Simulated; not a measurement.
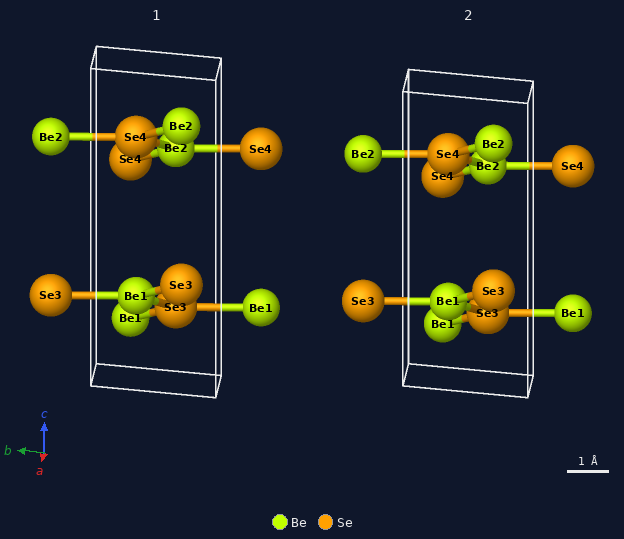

Two geometries of solid BeSe (built on the h-MgO (five-fold) type), drawn at one scale. One is the start of a relaxation, the other its converged end. The picture is a ball-and-stick view of the cell of the calculation, seen from a free direction.

The calculation used DFT, r2SCAN, plane waves, PAW. Settings: plane-wave cutoff 500 eV; k-point mesh 12 × 12 × 4; occupations fermi dirac; smearing width 0.02 eV; no spin polarisation; cell and atoms relaxed; force threshold 0.005 eV/Å.

Which geometry has the lower energy?

Answer. Structure 2 is the relaxed one. No atom moves by more than 0.005 Å relative to the cell. The drawn cell changes as follows: a = b 3.674 → 3.668 Å (−0.2 %), c 7.989 → 7.408 Å (−7.3 %); the volume changes by −7.6 %. The space group stays P6_3/mmc (No. 194). Over 4 accepted moves (5 points after the start) the energy falls by 4.0 meV per atom. All forces vanish by symmetry, so only the cell relaxes. Pressure: −0.70 GPa at the start and 0.00 GPa at the end. The SCF was repeated once at an unchanged geometry on a basis and grid sized afresh for the cell, which shifted the energy by less than 0.05 meV per atom at most. The run took of the order of 120 core-seconds on a shared host.
